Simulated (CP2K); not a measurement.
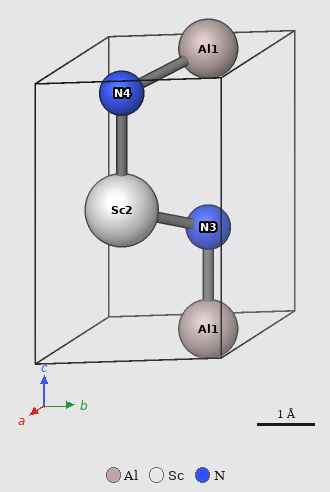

The structure as given in the input (ball-and-stick view of the cell of the calculation, seen slightly off an axis; atoms are numbered from 1 in the order of the input). An atom can appear more than once, as a periodic image.

Run report: ScAlN2, single-point calculation

The run: single-point calculation of ScAlN2 (P3m1, 4 atoms in the cell). Method and program: with the settings of its input (CP2K 2026.2).

The structure was built on a prototype by a generator; it need not be a known phase. The geometry comes from this level: r2SCAN. It belongs to a series of runs on one base structure; here: CUTOFF = 200.

### Input
```
&GLOBAL
 PROJECT run
 RUN_TYPE ENERGY_FORCE
 PRINT_LEVEL LOW
&END GLOBAL
&FORCE_EVAL
 METHOD QS
 STRESS_TENSOR ANALYTICAL
 &DFT
  BASIS_SET_FILE_NAME BASIS_MOLOPT
  POTENTIAL_FILE_NAME GTH_POTENTIALS
  &QS
   EXTRAPOLATION USE_GUESS
  &END QS
  &MGRID
   CUTOFF 200
   REL_CUTOFF 50
  &END MGRID
  &XC
   &XC_FUNCTIONAL PBE
   &END XC_FUNCTIONAL
  &END XC
  &KPOINTS
   SCHEME MONKHORST-PACK 5 5 5
   SYMMETRY F
   FULL_GRID F
  &END KPOINTS
  &SCF
   ADDED_MOS 10
   EPS_SCF 1e-6
   MAX_SCF 80
   &DIAGONALIZATION
   &END DIAGONALIZATION
   &MIXING
    METHOD BROYDEN_MIXING
    ALPHA 0.3
   &END MIXING
   &SMEAR
    METHOD FERMI_DIRAC
    ELECTRONIC_TEMPERATURE [K] 232
   &END SMEAR
   &PRINT
    &ITERATION_INFO
    &END ITERATION_INFO
   &END PRINT
  &END SCF
  &PRINT
   &BAND_STRUCTURE
    FILE_NAME bands.bs
    ADDED_MOS 6
    &KPOINT_SET
     UNITS B_VECTOR
     SPECIAL_POINT 0.00000000 0.00000000 0.00000000
     NPOINTS 0
    &END KPOINT_SET
    &KPOINT_SET
     UNITS B_VECTOR
     SPECIAL_POINT 0.50000000 0.00000000 0.00000000
     NPOINTS 0
    &END KPOINT_SET
    &KPOINT_SET
     UNITS B_VECTOR
     SPECIAL_POINT 0.33333333 0.33333333 0.00000000
     NPOINTS 0
    &END KPOINT_SET
    &KPOINT_SET
     UNITS B_VECTOR
     SPECIAL_POINT 0.00000000 0.00000000 0.50000000
     NPOINTS 0
    &END KPOINT_SET
    &KPOINT_SET
     UNITS B_VECTOR
     SPECIAL_POINT 0.50000000 0.00000000 0.50000000
     NPOINTS 0
    &END KPOINT_SET
    &KPOINT_SET
     UNITS B_VECTOR
     SPECIAL_POINT 0.33333333 0.33333333 0.50000000
     NPOINTS 0
    &END KPOINT_SET
   &END BAND_STRUCTURE
  &END PRINT
 &END DFT
 &SUBSYS
  &CELL
   A 3.32229761 0.00000000 0.00000000
   B -1.66114880 2.87719413 0.00000000
   C -0.00000000 -0.00000000 5.16664313
  &END CELL
  &COORD
   SCALED
   Al 0.33333333 0.66666667 -0.00100579
   Sc 0.66666667 0.33333333 0.48569971
   N 0.33333333 0.66666667 0.36206011
   N 0.66666667 0.33333333 0.90324597
  &END COORD
  &KIND Al
   BASIS_SET SZV-MOLOPT-SR-GTH
   POTENTIAL GTH-PBE
  &END KIND
  &KIND Sc
   BASIS_SET SZV-MOLOPT-SR-GTH
   POTENTIAL GTH-PBE
  &END KIND
  &KIND N
   BASIS_SET SZV-MOLOPT-SR-GTH
   POTENTIAL GTH-PBE
  &END KIND
 &END SUBSYS
 &PRINT
  &STRESS_TENSOR
  &END STRESS_TENSOR
  &FORCES
  &END FORCES
 &END PRINT
&END FORCE_EVAL
```

Hardware: 2 threads of Arm Neoverse V1, 24 GiB of memory available, shared host.

Launched with:
```bash
cp2k.psmp -i run.inp
```

### Output
```
_3j1oj

 CP2K| version string:                                       CP2K version 2026.2
 CP2K|            -lib tblite libvori libbqb
 CP2K| Input file name                                                   run.inp

 GLOBAL| Force Environment number                                              1
 GLOBAL| Cholesky decomposition library                                ScaLAPACK
 GLOBAL| Direct generalized diagonalization requested                          F
 GLOBAL| Matrix multiplication library                                 ScaLAPACK

 GENERATE|  Preliminary Number of Bonds generated:                             0
 GENERATE|  Achieved consistency in connectivity generation.

 *******************************************************************************
 *******************************************************************************
 **                                                                           **
 **     #####                         ##              ##                      **
 **    ##   ##            ##          ##              ##                      **
 **   ##     ##                       ##            ######                    **
 **   ##     ##  ##   ##  ##   #####  ##  ##   ####   ##    #####    #####    **
 **   ##     ##  ##   ##  ##  ##      ## ##   ##      ##   ##   ##  ##   ##   **
 **   ##  ## ##  ##   ##  ##  ##      ####     ###    ##   ######   ######    **
 **    ##  ###   ##   ##  ##  ##      ## ##      ##   ##   ##       ##        **
 **     #######   #####   ##   #####  ##  ##  ####    ##    #####   ##        **
 **           ##                                                    ##        **
 **                                                                           **
 **                                                ... make the atoms dance   **
 **                                                                           **
 **                      J. Chem. Phys. 152, 194103 (2020)                    **
 **                                                                           **
 *******************************************************************************

 TOTAL NUMBERS AND MAXIMUM NUMBERS

  Total number of            - Atomic kinds:                                   3
                             - Atoms:                                          4
                             - Shell sets:                                     4
                             - Shells:                                        10
                             - Primitive Cartesian functions:                 20
                             - Cartesian basis functions:                     23
                             - Spherical basis functions:                     22

  Maximum angular momentum of- Orbital basis functions:                        2
                             - Local part of the GTH pseudopotential:          2
                             - Non-local part of the GTH pseudopotential:      3

 SCF PARAMETERS         Density guess:                                    ATOMIC
                        --------------------------------------------------------
                        max_scf:                                              80
                        max_scf_history:                                       0
                        max_diis:                                              4
                        --------------------------------------------------------
                        eps_scf:                                        1.00E-06
                        eps_scf_history:                                0.00E+00
                        eps_diis:                                       1.00E-01
                        eps_eigval:                                     1.00E-05
                        --------------------------------------------------------
                        level_shift [a.u.]:                             0.000000
                        added MOs                                        10    0
                        --------------------------------------------------------
                        Mixing method:                            BROYDEN_MIXING
                                                charge density mixing in g-space
                        --------------------------------------------------------
                        Smear method:                                FERMI_DIRAC
                        Electronic temperature [K]:                        232.0
                        Electronic temperature [a.u.]:                  7.35E-04
                        Accuracy threshold:                             1.00E-10
                        --------------------------------------------------------
                        No outer SCF

 Extrapolation method: initial_guess

 Number of electrons:                                                         24
 Number of occupied orbitals:                                                 12
 Number of molecular orbitals:                                                22

 Number of orbital functions:                                                 22
 Number of independent orbital functions:                                     22

 SCF WAVEFUNCTION OPTIMIZATION

  ------------------------------------------------------------------------------
     1 NoMix/Diag. 0.30E+00    0.4     1.62900554       -68.9384023640 -6.89E+01
     2 Broy./Diag. 0.30E+00    0.5     0.24768089       -66.8831388555  2.06E+00
     3 Broy./Diag. 0.30E+00    0.5     0.06628215       -67.9439510844 -1.06E+00
     4 Broy./Diag. 0.30E+00    0.5     0.07498469       -68.5157755228 -5.72E-01
     5 Broy./Diag. 0.30E+00    0.5     0.01205646       -68.7185624868 -2.03E-01
     6 Broy./Diag. 0.30E+00    0.5     0.00665405       -68.6840513763  3.45E-02
     7 Broy./Diag. 0.30E+00    0.5     0.00154144       -68.6855365464 -1.49E-03
     8 Broy./Diag. 0.30E+00    0.5     0.00060141       -68.6858132418 -2.77E-04
     9 Broy./Diag. 0.30E+00    0.5     0.00019983       -68.6860714337 -2.58E-04
    10 Broy./Diag. 0.30E+00    0.5     0.00000896       -68.6862907779 -2.19E-04
    11 Broy./Diag. 0.30E+00    0.6     0.00002367       -68.6864460726 -1.55E-04
    12 Broy./Diag. 0.30E+00    0.5     0.00000461       -68.6863872997  5.88E-05
    13 Broy./Diag. 0.30E+00    0.5     0.00000182       -68.6863812264  6.07E-06
    14 Broy./Diag. 0.30E+00    0.5     0.00000162       -68.6863966913 -1.55E-05
    15 Broy./Diag. 0.30E+00    0.5     0.00000011       -68.6864037084 -7.02E-06

  *** SCF run converged in    15 steps ***

  Electronic density on regular grids:        -23.9999995388        0.0000004612
  Core density on regular grids:               23.9999999982       -0.0000000018
  Total charge density on r-space grids:        0.0000004594
  Total charge density g-space grids:           0.0000004594

  Overlap energy of the core charge distribution:               0.00000000013732
  Self energy of the core charge distribution:               -144.00149664390150
  Core Hamiltonian energy:                                     39.17255080410444
  Hartree energy:                                              48.53608815330663
  Exchange-correlation energy:                                -12.39354602207671
  Electronic entropic energy:                                  -0.00000000000000
  Fermi energy:                                                 0.33706575646014

  Total energy:                                               -68.68640370842981
  Total energy (extrapolated to T->0):                        -68.68640370842981

 KPOINTS| Band Structure Calculation
 KPOINTS| Number of k-point sets                                               6
 KPOINTS| Number of added MOs/bands                                            6
 KPOINTS| Number of k-points in set    1                                       1
 KPOINTS| In units of b-vector [2pi/Bohr]
 KPOINTS| Special point     1 not specifi     0.000000     0.000000     0.000000
 KPOINTS| Time for k-point line                                            0.003
 KPOINTS| Number of k-points in set    2                                       1
 KPOINTS| In units of b-vector [2pi/Bohr]
 KPOINTS| Special point     1 not specifi     0.500000     0.000000     0.000000
 KPOINTS| Time for k-point line                                            0.003
 KPOINTS| Number of k-points in set    3                                       1
 KPOINTS| In units of b-vector [2pi/Bohr]
 KPOINTS| Special point     1 not specifi     0.333333     0.333333     0.000000
 KPOINTS| Time for k-point line                                            0.003
 KPOINTS| Number of k-points in set    4                                       1
 KPOINTS| In units of b-vector [2pi/Bohr]
 KPOINTS| Special point     1 not specifi     0.000000     0.000000     0.500000
 KPOINTS| Time for k-point line                                            0.003
 KPOINTS| Number of k-points in set    5                                       1
 KPOINTS| In units of b-vector [2pi/Bohr]
 KPOINTS| Special point     1 not specifi     0.500000     0.000000     0.500000
 KPOINTS| Time for k-point line                                            0.003
 KPOINTS| Number of k-points in set    6                                       1
 KPOINTS| In units of b-vector [2pi/Bohr]
 KPOINTS| Special point     1 not specifi     0.333333     0.333333     0.500000
 KPOINTS| Time for k-point line                                            0.003

 ENERGY| Total FORCE_EVAL ( QS ) energy [hartree]            -68.686402461742190

 FORCES| Atomic forces [hartree/bohr]
 FORCES|   Atom     x               y               z               |f|
 FORCES|      1  3.82416369E-06 -2.19757579E-06 -1.18716188E-02   1.18716197E-02
 FORCES|      2 -1.58358279E-05  9.11949891E-06  8.55578870E-03   8.55580821E-03
 FORCES|      3 -1.47822026E-05  8.54098800E-06  1.86044106E-02   1.86044184E-02
 FORCES|      4 -4.47539516E-06  2.59102400E-06 -1.86384610E-02   1.86384618E-02
 FORCES| Sum    -3.12692619E-05  1.80539351E-05 -3.34988060E-03
 FORCES| Total atomic force                                       3.35007518E-03

 STRESS| Analytical stress tensor [bar]
 STRESS|                        x                   y                   z
 STRESS|      x        1.51982311815E+04   6.29770249198E+01   1.45956096245E+01
 STRESS|      y        6.29770249198E+01   1.52712624791E+04  -7.74892635374E+00
 STRESS|      z        1.45956096245E+01  -7.74892635374E+00   8.81156777970E+04
 STRESS| 1/3 Trace                                             3.95283904859E+04
 STRESS| Determinant                                           2.04509583463E+13

 STRESS| Eigenvectors and eigenvalues of the analytical stress tensor [bar]
 STRESS|                        1                   2                   3
 STRESS| Eigenvalues   1.51619454387E+04   1.53075444788E+04   8.81156815402E+04
 STRESS|      x           0.866488954080      0.499196206342      0.000200074479
 STRESS|      y          -0.499196195107      0.866488977144     -0.000106203415
 STRESS|      z          -0.000226378672     -0.000007852333      0.999999974346
```

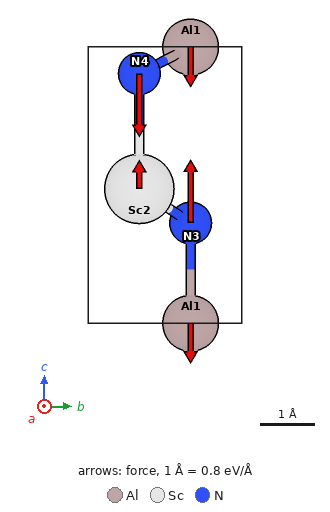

Forces on the atoms as red arrows (ball-and-stick view of the cell of the calculation, along the a axis; atoms are numbered from 1 in the order of the input). The largest act on N3, N4 (0.96 eV/Å); Al1 (0.61 eV/Å); Sc2 (0.44 eV/Å). The geometry is not a stationary point of this energy.

### Summary

```csv
quantity,value
outcome,converged
space group (tolerance 0.01 Å),P3m1 (156)
electrons treated,24
free energy,−1869.0522 eV
band gap,3.11 eV
pressure,3.95 GPa
largest force (length of the vector),0.958 eV/Å
wall time,9.5 s (CPU time 16 s)
peak memory,0.18 GiB
```

Settings noted for this run: CUTOFF = 200.
